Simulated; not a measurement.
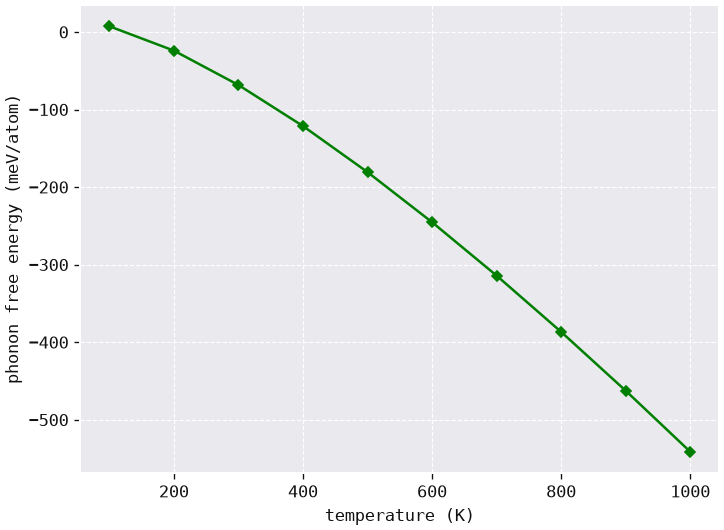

The picture above shows the phonon free energy against temperature.

Computed with an electronic-structure code: plane-wave density functional theory, PAW datasets, Gaussian smearing 0.15 eV: harmonic lattice thermodynamics at fixed volume from displacements in the supercell given; kB is Boltzmann's constant. Level: PBEsol, no spin polarisation.

> For which of these solids was it computed?
A. ZrOs, Pm-3m (No. 221), 17.1 Å³/atom
B. LaI₂, I4/mmm (No. 139), 35.4 Å³/atom
C. YbB₂, P6/mmm (No. 191), 11.2 Å³/atom

B, LaI₂: phonon free energy from −541 meV/atom to 7 meV/atom. The others give: ZrOs, phonon free energy from −382 meV/atom to 28 meV/atom; YbB₂, phonon free energy from −202 meV/atom to 70 meV/atom.

For LaI₂, limits of the calculation: a metal or a gap under 0.1 eV, low and unstable modes depend on mesh and smearing.

For YbB₂, limits of the calculation: a metal or a gap under 0.1 eV, low and unstable modes depend on mesh and smearing.

For ZrOs, limits of the calculation: a metal or a gap under 0.1 eV, low and unstable modes depend on mesh and smearing.

Time and hardware: 3 timed runs behind this (PBEsol phonon) took 3.2 to 9.6 min of wall time each, on 4 threads of AMD EPYC 9R45 (Zen 5). Launch command: `dft run input.yaml --threads 4 --pin off --max-ram 8192MiB --backend cpu --events-out ev --progress --plain --runs-dir out`. The hosts were shared, so the times are rough. The program was a development build.
